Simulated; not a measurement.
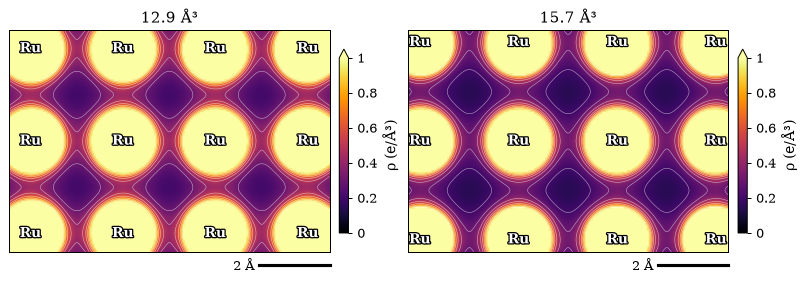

Ru. The valence pseudo-density of cells scaled evenly to different volumes (given per atom above each panel), on the (110) plane of each (indices in the axes of the cell below), at one length scale and on one colour scale.

A generated structure, not necessarily the stable one; computed without spin polarisation.

Computed with DFT, RPBE, plane waves (420 eV) with PAW, scalar-relativistic.

In a PAW calculation such maps are meaningful between the atoms, not at the nuclei.

The largest cell:

```
Ru
1.0
     0.00000    1.98916    1.98916
     1.98916    0.00000    1.98916
     1.98916    1.98916    0.00000
Ru
1
Direct
  0.00000 0.00000 0.00000
```

| volume (Å³/atom) | Ru–Ru contact in the plane (Å) | ρ at its midpoint (e/Å³) | pressure (GPa) | 
| --- | --- | --- | --- |
| 12.93 | 2.635 | 0.429 | 29.3 | 
| 15.18 | 2.779 | ? | ? | 
| 15.74 | 2.813 | 0.315 | −24.7 | 

Q: Estimate the missing row, and compare with the calculation.

A: Over the known rows ln ρ falls by 1.74 per Å of Ru–Ru distance (the line through the two), which gives 0.334 e/Å³ at 2.779 Å; the calculation gives 0.331 e/Å³. For the pressure, a straight line in volume between the neighbouring rows gives −13.9 GPa; the calculation gives −18.4, lower because pressure rises ever faster on compression.

Time and hardware: 3 timed runs behind this (RPBE equation of state) needed 0.96 to 1.1 s of wall time each, on 2 threads of Intel Xeon Platinum 8375C (Ice Lake). The hosts were shared, and the program was a development build.
